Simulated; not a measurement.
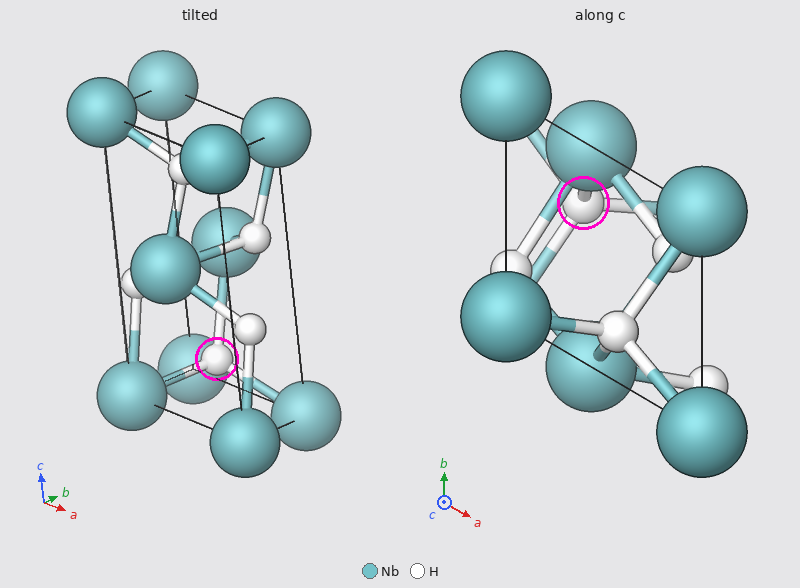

Shown here is a ball-and-stick view of the crystal, taken slightly off an axis and along the c axis. The unit cell is outlined; an atom on or near a face, edge or corner is repeated at each equivalent position.

The cell is given by a = 3.208 Å, b = 3.242 Å, c = 5.701 Å, α = 106.30°, β = 90.35°, γ = 119.06°.

Connected in the drawing: H–Nb up to 2.38 Å (cut-off distances).

**What ratio of elements does the structure have?**

NbH$_{2}$. The cell holds 2 Nb, 4 H, counting shared atoms by their share.

**Look at the ringed atom: what is it and what does it bond to?**

It is a hydrogen atom, bonded to four Nb in a distorted tetrahedral arrangement at about 1.9 to 2.2 Å.

**What extended units do the bonds make?**

The bonds build a three-dimensional framework.

**Which ideal structure underlies this cell?**

It is a distorted form of a face-centred cubic structure, space group Fm-3m (No. 225) within 0.60 Å: fluorite (CaF₂ type).

This is a known structure type with the cell strained and the atoms shaken on purpose, not relaxed. It was run through an electronic-structure code as a DFT input.

At this level of theory the cell isn't at rest (stretched, at -5 GPa and force components up to 1.0 eV/Å), so its distances can differ from those at equilibrium, the more so the softer the solid.

Run time: the run behind this (6 atoms in its input) needed 3.5 min (wall time) on one thread (processor not recorded). The program was a development build.
